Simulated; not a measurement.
**Ca: density, localisation and related maps**

```xyz
1
Lattice="3.6120 0.0000 0.0000 0.0000 3.6120 0.0000 0.0000 0.0000 3.6120" Properties=species:S:1:pos:R:3 pbc="T T T"
Ca    0.0000    0.0000    0.0000
```

Space group Pm-3m; set up as Ca, simple cubic; a generated structure, not necessarily the stable one; a base cell at its own volume.

Computed with an electronic-structure code, DFT, RPBE, plane waves (420 eV) with PAW, scalar-relativistic.

Core electrons are frozen (PAW), and the valence fields are smoothed inside the atomic spheres.

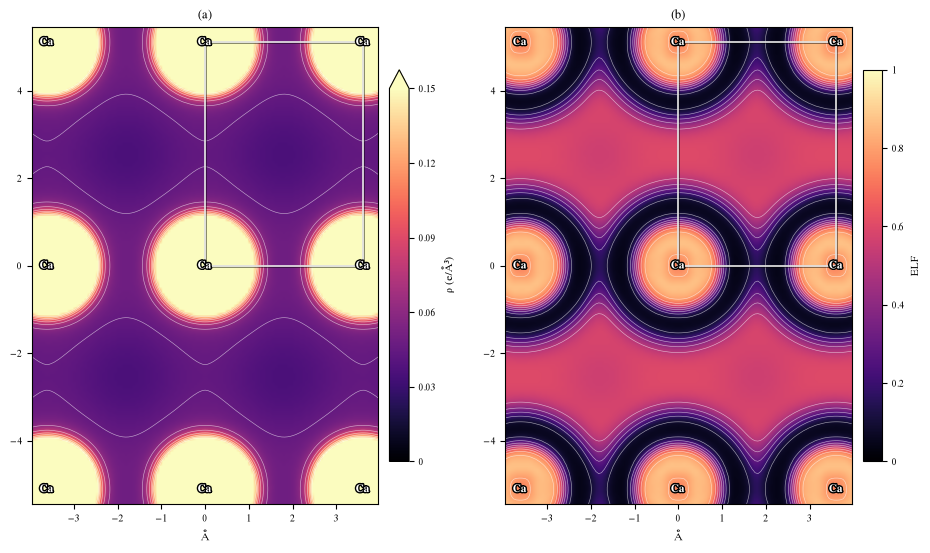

Figure 1. (a) valence electron density; (b) electron localisation function on the (110) plane of the conventional cell.

Q: What does the map show?

A: Atoms in the plane: Ca.
Ca–Ca (3.61 Å): the density is about 0.05 e/Å³ at the midpoint; the ELF is about 0.15 at the midpoint: no shared electron pair shows on this line.
Between the atoms the lowest density in this plane is 0.04 e/Å³.
The features right at Ca lie inside the PAW spheres, where the map follows smoothed inner orbitals and isn't to be read closely.

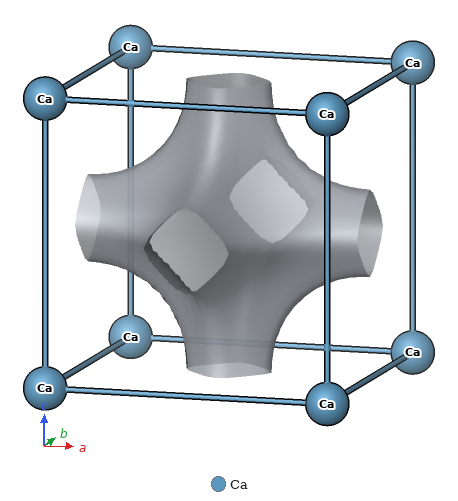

Figure 2. Isosurface of the ELF at 0.55 (grey), seen slightly off an axis. Only the valence region is drawn (cores and ρ < 0.01 e/Å³ removed). Sticks mark near contacts.

Q: What do the ELF domains correspond to?

A: The surface consists of one network that runs through the whole crystal, counted in one cell of 1 atoms. Any copies at cell faces, edges or corners count once. There are no localised bonds or lone pairs at this value.

Q: Does the calculation give a band gap?

A: It is gapless in this calculation (a metal or semimetal).

Cost: the RPBE equation of state behind this took 0.63 s (wall time) on 2 threads of Intel Xeon 6975P-C (Granite Rapids). The host was shared with other jobs. The program was a development build.
